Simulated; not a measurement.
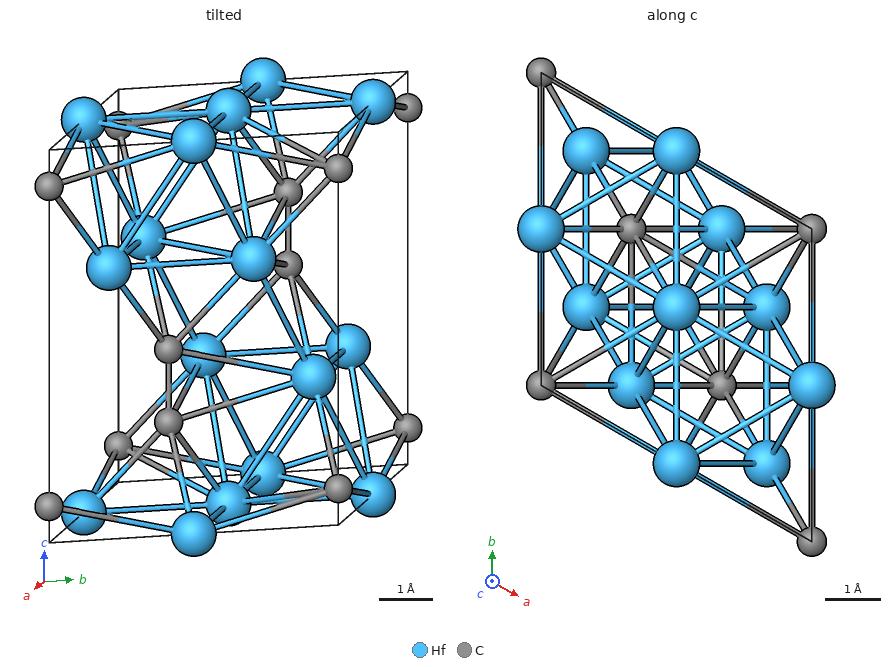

This ball-and-stick model is shown slightly off an axis and along the c axis. Lines trace the edges of the conventional unit cell. Cell: a = 5.76 Å, b = 5.76 Å, c = 7.66 Å, α = 90.00°, β = 90.00°, γ = 120.00°.

Provenance: a random cell made by a generator, so it need not be a real form of the compound. Earlier steps of the study may have refined or changed the cell and positions. A calculation with the program used it as input.

> Describe the crystal.

The solid is Hf3C2. It belongs to space group R-3m (No. 166) and has a rhombohedral (trigonal R) lattice. Cell content: 9 Hf, 6 C, that is 3 formula units. The neighbours of Hf are eight Hf and six C (about 2.9 to 3.0 Å to Hf, 2.5 to 3.0 Å to C). C bonds to nine Hf and one C (about 2.5 to 3.0 Å to Hf, 1.4 Å to C). The bonds build a three-dimensional framework.

Method used: DFT PBE, scalar-relativistic, plane waves, PAW. It ran with a plane-wave cutoff of 420 eV, k-points about 0.13 Å⁻¹ apart, Gaussian smearing of 0.1 eV, no spin polarisation.

> Is the electronic structure metallic or gapped?

No gap: in this calculation bands cross the Fermi level.

> What does a Bader analysis give?

Hf +0.77 e; C -1.16 e.

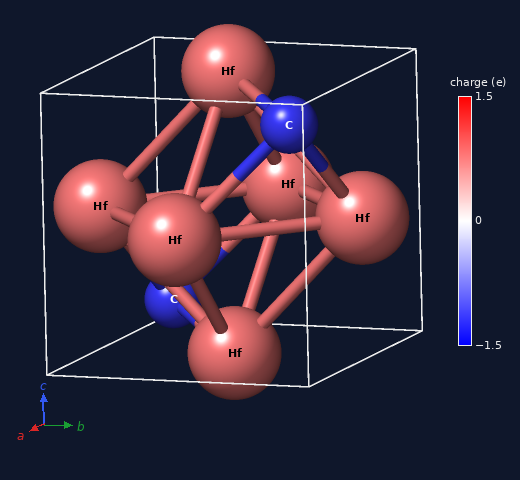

The atoms coloured by those charges. The run's cell of 5 atoms is drawn, so axes and origin can differ from the first picture.

> Is this an equilibrium geometry for the method given?

Yes. The largest force is 0.01 eV/Å. The pressure is 0.0 GPa, close to zero.

Cost: the PBE single point behind this (5 atoms in its input) took 2.5 min on one thread of Intel Xeon at 2.7 GHz, with a peak memory of 1.1 GiB. The command was `dft run input.yaml --threads 1 --pin off --max-ram 2560MiB --backend cpu --events-out ev --progress --plain --runs-dir out`. The host was shared, and the program was a development build.
